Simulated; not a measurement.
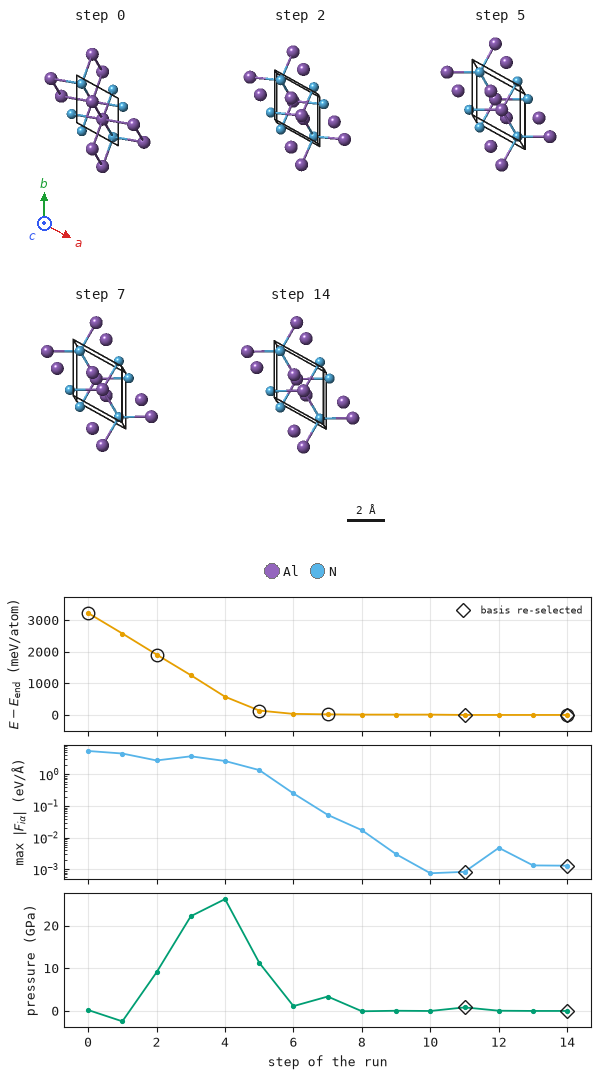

Frames of a relaxation of solid AlN (a generated structure, set up in R-3m), marked on the history of the run. A ball-and-stick model of the cell of the calculation, seen along the c axis.

Level of theory: DFT, PAW plane waves, r2SCAN.

The input:
```yaml
crystal:
  lattice:
    - [2.604343, 0.0, 0.0]
    - [-1.302172, 2.255439, 0.0]
    - [-1.302172, 0.751813, 7.843656]
  atoms:
    - { symbol: Al, position: [0.37457, 0.62543, 0.12371] }
    - { symbol: Al, position: [0.62543, 0.37457, 0.87629] }
    - { symbol: "N", position: [0.8782, 0.1218, 0.6346] }
    - { symbol: "N", position: [0.1218, 0.8782, 0.3654] }
  symmetry: { tolerance: 0.0003 }
kpoints:
  mp_grid: { grid: [8, 8, 8], shift: [0, 0, 0] }
magnetization:
  spin_polarized: false
scf:
  occupations: { method: gaussian, width: 0.0167 }
hamiltonian:
  pseudopotentials: { kind: paw }
  xc: r2scan
basis:
  ecutwfc: 500
output:
  forces: true
  stress: true
  eigenvalues: true
relax:
  max_steps: 40
  cell: {}
```

Command:
```bash
dft run input.yaml --threads 1 --pin off --max-ram 2560MiB --backend cpu --events-out ev --progress --plain --runs-dir out
```

**What happens along the run?**

The largest moves relative to the cell, 1.03 Å, are those of Al1 and Al2. Al2 goes along [−1 1 −3]. Largest moves by element: Al 1.03 Å, N 0.87 Å. The volume changes by +42.8 %, with a = b 2.604 → 3.105 Å (+19.2 %), c 7.986 → 8.082 Å (+1.2 %), α 80.6° → 78.9°, β 99.4° → 101.1°. Some distances before and after: Al1–Al2 2.455 → 4.397 Å, Al1–N4 2.420 → 1.793 Å. Near contacts open: Al1–Al2 (2.46 → 4.40 Å). Among the angles between lasting bonds that change: Al1–N4–Al1 65.1° → 120.0°, N4–Al1–N4 65.1° → 120.0°. The space group stays R-3m (No. 166). Over 12 accepted moves (14 points after the start) the energy falls by 3228 meV per atom. Largest force component: 5.5 eV/Å at the start, 0.0013 eV/Å at the end. The pressure goes from 0.22 to 0.00 GPa. At 2 points the geometry stayed and the basis and grid were re-selected for the new cell (energy shift of 10.2 meV per atom at most each time). The run took of the order of 2.2 core-minutes on a shared host. Energy changes below include the shifts from bases selected anew. From step 0 to 2: N atoms move most (0.28 Å), volume −2.2 %, energy −1314 meV per atom. From step 2 to 5: N atoms move most (0.47 Å), volume +15.5 %, energy −1774 meV per atom. From step 5 to 7: Al atoms move most (0.19 Å), volume +13.4 %, energy −120 meV per atom. From step 7 to 14: N atoms move most (0.04 Å), volume +11.4 %, energy −19.1 meV per atom.

```tsv
step	E − E(0), meV/atom	largest force component, eV/Å	pressure, GPa	volume, Å³/atom	note
0	0.00	5.5232	0.22	11.518	
1	-648.17	4.5883	-2.44	11.415	
2	-1313.98	2.7732	9.07	11.266	
3	-1968.01	3.7484	22.22	11.586	
4	-2650.01	2.6658	26.24	11.957	
5	-3088.40	1.3768	11.29	13.015	
6	-3194.47	0.2518	1.13	14.209	
7	-3208.42	0.0531	3.38	14.763	
8	-3216.23	0.0174	-0.08	15.723	
9	-3216.89	0.0030	0.05	16.076	
10	-3216.90	0.0008	-0.01	16.116	
11	-3227.12	0.0008	0.84	16.116	same geometry, new basis
12	-3227.48	0.0048	0.06	16.385	
13	-3227.48	0.0013	0.00	16.450	
14	-3227.54	0.0013	0.00	16.450	same geometry, new basis
```
